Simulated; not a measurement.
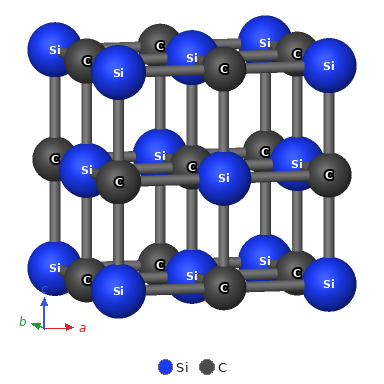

System: SiC, space group Fm-3m (No. 225) (cell built by us, not taken from a database). The picture shows the conventional cell.

Structure:
```
CELL_PARAMETERS angstrom
0.00000 2.02967 2.02967
2.02967 0.00000 2.02967
2.02967 2.02967 0.00000
ATOMIC_POSITIONS crystal
Si 0.00000 0.00000 0.00000
C 0.50000 0.50000 0.50000
```

Method: periodic Kohn-Sham DFT of a crystal at fixed atoms, scaled to the stated factor times the given cell; pressure positive in compression. Level: PBE.

| setting | value |
| --- | --- |
| method | frozen-core PAW |
| relativity | scalar |
| k mesh | 13×13×13 |
| occupations | Fermi–Dirac |
| smearing width | 0.05 eV |
| wave cutoff | 420 eV |
| PAW set | soft_2 |

V(given) is 8.36 Å³/atom.

What does the calculation give for the pressure against V/V(given)? The V/V(given) takes the values 0.96, 0.98, 1.00, 1.02, 1.04.

The pressure falls from 10.5 GPa at V/V(given) 0.96 to −9.3 GPa at 1.04, and changes sign near 1.00. The volume at zero pressure from a fit of the pressures is 8.36 Å³/atom. The bulk modulus from that fit is 247 GPa.

```json
{"V/V(given)": "0.96", "pressure (GPa)": "10.5"}
{"V/V(given)": "0.98", "pressure (GPa)": "5.0"}
{"V/V(given)": "1.00", "pressure (GPa)": "0.0"}
{"V/V(given)": "1.02", "pressure (GPa)": "-4.9"}
{"V/V(given)": "1.04", "pressure (GPa)": "-9.3"}
```

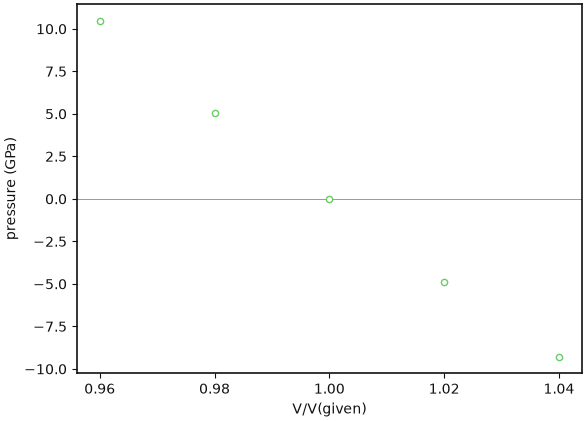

Timing: 5 timed runs behind this (inputs of 2 atoms) took 1.4 to 14 s of wall time each (median 1.5 s), on one thread (processor not recorded). The program was a development build.
